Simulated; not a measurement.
System: SnO₂, space group Pbcn (No. 60) (cell built by us, not taken from a database).

Starting cell:
```
Sn O
1.0
     5.23116    0.00000    0.42457
     0.00000    4.74309    0.00000
    -0.46523    0.00000    5.73228
Sn O
4 8
Cartesian
  0.9977 2.3715 3.9264
  3.5356 4.7431 5.0966
  3.7682 2.3715 2.2304
  1.2304 0.0000 1.0603
  1.7929 3.6479 5.3066
  2.7404 1.2764 3.7164
  2.9730 1.0951 0.8503
  2.0255 3.4667 2.4404
  0.2230 1.2764 2.2941
  4.7755 3.6480 0.9966
  4.5429 3.4667 3.8627
  -0.0096 1.0951 5.1603
```

How it was computed, with an electronic-structure code: perturbation theory at the zone centre of a relaxed insulator, optical modes (intensities summed over a level), dielectric tensors and Born charges, a negative frequency is imaginary, spin-unpolarised plane waves. Level: PBEsol.

periodic directions 3; potentials PAW; wave cutoff 420 eV; k mesh 4×4×4.

What does the calculation give for the infrared spectrum of the zone-centre phonons?

The strongest infrared line is at 497.8 cm⁻¹, followed by 569.3 (77 % of it), 523.5 (75 % of it) and 403.8 (68 % of it).

| frequency (cm⁻¹) | infrared ((debye/Å)²/amu) |
| --- | --- |
| 135.7 | 0 |
| 142.4 | 0 |
| 159.0 | 4.67 |
| 159.2 | 0 |
| 188.1 | 0.084 |
| 189.3 | 0 |
| 194.1 | 0 |
| 212.9 | 18.2 |
| 215.9 | 0 |
| 248.8 | 0 |
| 268.5 | 24 |
| 279.1 | 0 |
| 294.0 | 0 |
| 296.1 | 0 |
| 300.8 | 3.5 |
| 325.6 | 0 |
| 376.6 | 0 |
| 403.8 | 31.4 |
| 433.9 | 0 |
| 480.3 | 0 |
| 490.5 | 0 |
| 497.8 | 45.9 |
| 498.7 | 17 |
| 505.8 | 0 |
| 523.5 | 34.5 |
| 541.1 | 0 |
| 569.3 | 35.1 |
| 613.0 | 0 |
| 628.4 | 4.01 |
| 639.6 | 0 |
| 644.6 | 0 |
| 685.4 | 0 |
| 713.0 | 0 |

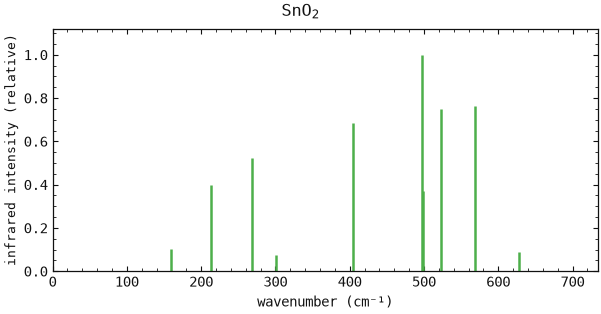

The spectrum is scaled to its strongest line. These are zero-field (TO) frequencies; inactive modes don't show.

Caveats: empty bands loosely converged; field response not settled on the k mesh; reference bands not vouched for; structure snapped to symmetry.

The PBEsol phonon run behind this took 1.8 min of wall time on one NVIDIA H100 GPU, with 2 threads of AMD EPYC 7R13 (Zen 3). The host was shared with other jobs. The program was a development build.
